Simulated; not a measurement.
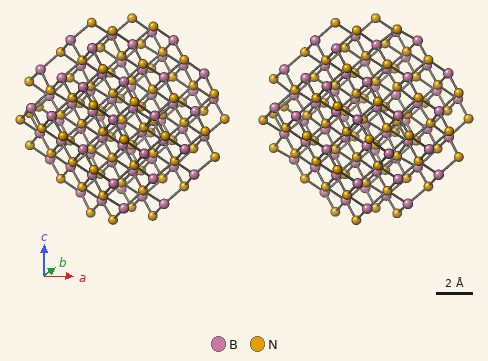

Two geometries of a defect cell of composition B₃₂N₃₃, drawn at one scale. One is the start of a relaxation, the other its converged end. A ball-and-stick model of the atoms within 5.8 Å of the atom that moves most (axes of the cell of the calculation (origin shifted)), seen slightly off an axis.

These are results of an electronic-structure code, DFT, PBEsol, PAW, plane waves, not measurements. (plane-wave cutoff 420 eV; k-point mesh 1 × 1 × 1; mesh shifted by (0.25, 0.25, 0.25); collinear spin; atoms relaxed in a fixed cell; force threshold 0.03 eV/Å; at most 80 steps)

Which one is relaxed?

Answer. The right one is the relaxed one. Over 7 geometry steps the energy falls by 4.294 eV per cell of the calculation. Largest force component: 7.3 eV/Å at the start, 0.028 eV/Å at the end. The largest move is that of an N atom, 0.17 Å roughly along −a. Largest moves by element: N 0.17 Å, B 0.07 Å. The cell doesn't change. Some distances before and after: B–N 1.502 → 1.670 Å, B–N 1.523 → 1.670 Å, B–N 1.546 → 1.670 Å, B–N 1.573 → 1.667 Å. Bond angles that change, for instance: B–N–B 108.6° → 118.0°, B–N–B 109.8° → 101.3°, B–N–B 110.3° → 118.3°. Cost: 39 s on 7 threads of Arm Neoverse-V2, peak memory 1.2 GiB.

Limits of the set-up: the periodic images lie only 7.2 Å apart, so the values are limited by the cell's size.
